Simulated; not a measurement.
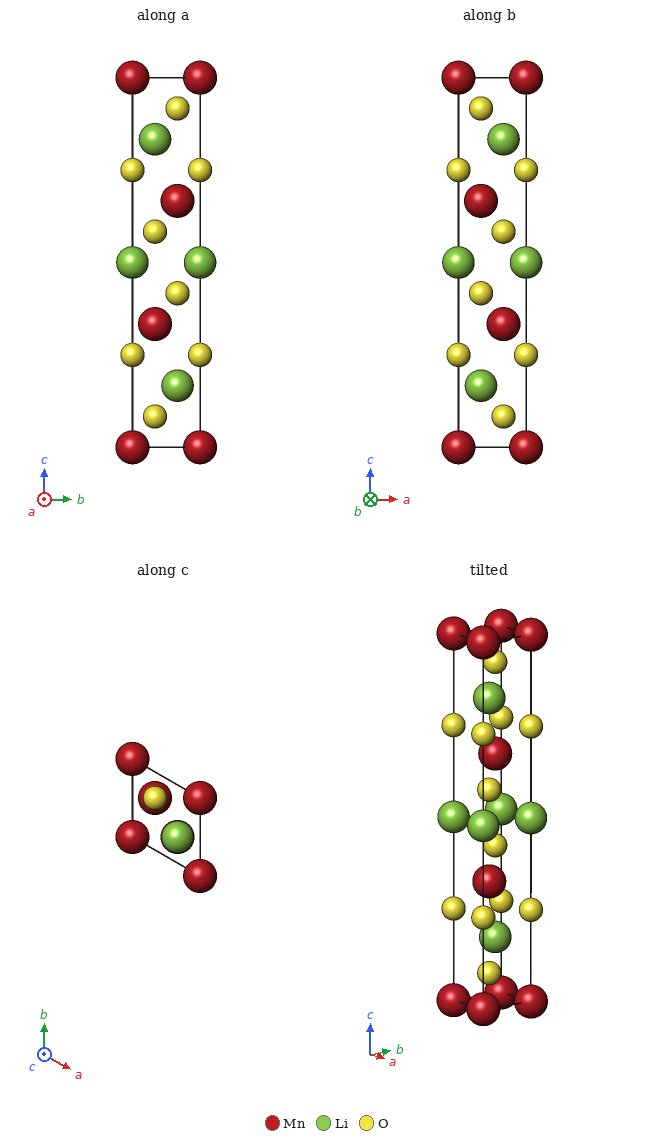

This spheres-only model is shown along the a axis, along the b axis, along the c axis and slightly off an axis. The parallelepiped is the conventional unit cell.

Lattice parameters: a = 2.9899 Å, b = 2.9899 Å, c = 14.1573 Å, α = 90.000°, β = 90.000°, γ = 120.000°.

### Give the structure in the form of a CIF in P1 with every atom of the cell.

```cif
data_structure
_symmetry_space_group_name_H-M 'P 1'
_symmetry_Int_Tables_number 1
_cell_length_a 2.9899
_cell_length_b 2.9899
_cell_length_c 14.1573
_cell_angle_alpha 90.000
_cell_angle_beta 90.000
_cell_angle_gamma 120.000
_cell_volume 109.60
loop_
_atom_site_label
_atom_site_type_symbol
_atom_site_fract_x
_atom_site_fract_y
_atom_site_fract_z
_atom_site_occupancy
Mn1 Mn 0.0000 0.0000 0.0000 1
Li1 Li 0.3333 0.6667 0.1667 1
O1 O 0.0000 0.0000 0.2500 1
O2 O 0.6667 0.3333 0.0833 1
Mn2 Mn 0.6667 0.3333 0.3333 1
Li2 Li 0.0000 0.0000 0.5000 1
O3 O 0.6667 0.3333 0.5833 1
O4 O 0.3333 0.6667 0.4167 1
Mn3 Mn 0.3333 0.6667 0.6667 1
Li3 Li 0.6667 0.3333 0.8333 1
O5 O 0.3333 0.6667 0.9167 1
O6 O 0.0000 0.0000 0.7500 1
```

The structure is a generated cell, made by putting these elements into a known structure type (the compound may or may not exist in this form); no relaxation was done. It was run through an electronic-structure code as a DFT input.

At this level of theory the cell isn't at rest (force components up to 1.3 eV/Å), so its distances can differ from those at equilibrium, the more so the softer the solid.

The run behind this (8 atoms in its input) took 57 s of wall time on one thread (processor not recorded). The program was a development build.
